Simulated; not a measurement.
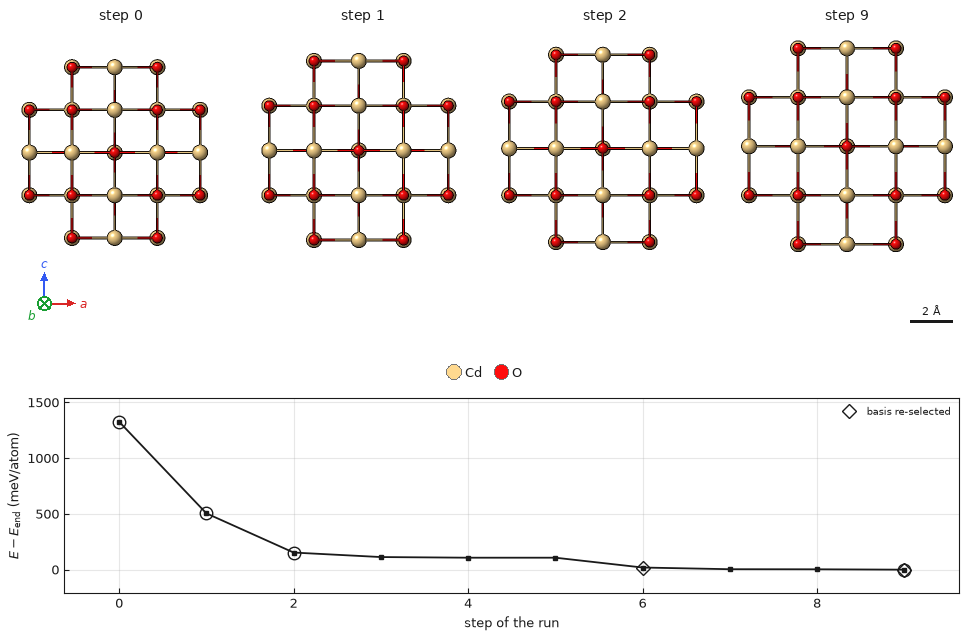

Frames of a relaxation of a crystal of CdO (built on the rocksalt type), marked on the history of the run. The picture is a ball-and-stick view of the conventional cell (4 times the calculation's cell), seen along the b axis. Lengths and directions refer to the drawn axes.

All numbers below come from DFT, PBE, plane waves, PAW. (plane-wave cutoff 420 eV; k-point mesh 10 × 10 × 10; occupations fermi dirac; smearing width 0.02 eV; no spin polarisation; cell and atoms relaxed; force threshold 0.005 eV/Å)

> Describe the path.

The atoms keep their places relative to the cell (all moves are under 0.005 Å). The drawn cell changes as follows: a = b = c 4.157 → 4.768 Å (+14.7 %); the volume changes by +50.9 %. Near-neighbour distances that change, for instance: Cd–O 2.078 → 2.384 Å. The space group stays Fm-3m (No. 225). After 7 accepted moves (9 points after the start) the energy has fallen by 1327 meV per atom. All forces vanish by symmetry, so only the cell relaxes. The pressure goes from 137.85 to −0.02 GPa. The SCF was repeated twice at an unchanged geometry on a basis and grid sized afresh for the cell, which shifted the energy by 88.2 meV per atom at most. The run took 4.5 s on 2 threads of Arm Neoverse V2, on a shared host, peak memory 0.3 GiB. Energy changes below include the shifts from bases selected anew. From step 0 to 1: volume +15.3 %, energy −822 meV per atom. From step 1 to 2: volume +14.5 %, energy −352 meV per atom. From step 2 to 9: volume +14.2 %, energy −154 meV per atom.

| step | E − E(0), meV/atom | pressure, GPa | volume, Å³/atom | note |
| --- | --- | --- | --- | --- |
| 0 | 0.00 | 137.85 | 8.979 |  |
| 1 | -821.64 | 62.46 | 10.357 |  |
| 2 | -1173.27 | 17.90 | 11.860 |  |
| 3 | -1213.69 | -5.06 | 13.082 |  |
| 4 | -1219.48 | 0.32 | 12.759 |  |
| 5 | -1219.45 | 0.00 | 12.778 |  |
| 6 | -1307.60 | 8.46 | 12.778 | same geometry, new basis |
| 7 | -1322.80 | 2.54 | 13.288 |  |
| 8 | -1323.56 | -0.04 | 13.549 |  |
| 9 | -1326.82 | -0.02 | 13.549 | same geometry, new basis |
